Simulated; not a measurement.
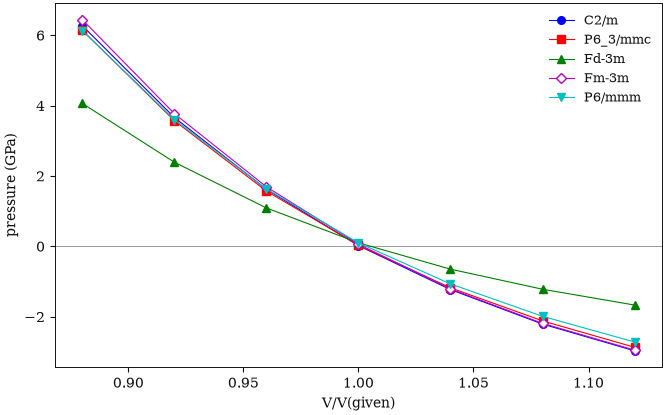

The plot gives the computed pressure against V/V(given), with one curve for each structure, for In.

Computed with an electronic-structure code: plane-wave DFT, scalar-relativistic PAW made under PBE with cores redone for the functional, no dispersion; the given relaxed cell is scaled uniformly, energy at zero smearing counts from the unscaled cell, pressure at the given Fermi-Dirac smearing is positive in compression. Level: PBE, no spin polarisation.

- wave cutoff: 420 eV
- smearing width: 0.1 eV

Settings that differ: C2/m: k mesh 18×18×22; P6_3/mmc: k mesh 12×12×7; Fd-3m: k mesh 13×13×13; Fm-3m: k mesh 19×19×19; P6/mmm: k mesh 8×8×11; V(given) differs: C2/m 27.52 Å³/atom, P6_3/mmc 27.66 Å³/atom, Fd-3m 38.06 Å³/atom, Fm-3m 27.45 Å³/atom, P6/mmm 27.92 Å³/atom.

Give the values behind the plot as a table.

C2/m:
| V/V(given) | pressure (GPa) |
| --- | --- |
| 0.88 | 6.27 |
| 0.92 | 3.66 |
| 0.96 | 1.62 |
| 1.00 | 0.02 |
| 1.04 | −1.23 |
| 1.08 | −2.21 |
| 1.12 | −2.97 |

P6_3/mmc:
| V/V(given) | pressure (GPa) |
| --- | --- |
| 0.88 | 6.14 |
| 0.92 | 3.57 |
| 0.96 | 1.57 |
| 1.00 | 0.03 |
| 1.04 | −1.18 |
| 1.08 | −2.12 |
| 1.12 | −2.87 |

Fd-3m:
| V/V(given) | pressure (GPa) |
| --- | --- |
| 0.88 | 4.06 |
| 0.92 | 2.39 |
| 0.96 | 1.09 |
| 1.00 | 0.10 |
| 1.04 | −0.65 |
| 1.08 | −1.22 |
| 1.12 | −1.67 |

Fm-3m:
| V/V(given) | pressure (GPa) |
| --- | --- |
| 0.88 | 6.44 |
| 0.92 | 3.77 |
| 0.96 | 1.69 |
| 1.00 | 0.06 |
| 1.04 | −1.21 |
| 1.08 | −2.19 |
| 1.12 | −2.95 |

P6/mmm:
| V/V(given) | pressure (GPa) |
| --- | --- |
| 0.88 | 6.13 |
| 0.92 | 3.60 |
| 0.96 | 1.63 |
| 1.00 | 0.10 |
| 1.04 | −1.07 |
| 1.08 | −1.99 |
| 1.12 | −2.72 |

Time and hardware: 35 timed runs behind this (PBE equation of state) took 4.2 to 48 s of wall time each (median 7.6 s), on one thread (processor not recorded). The program was a development build.
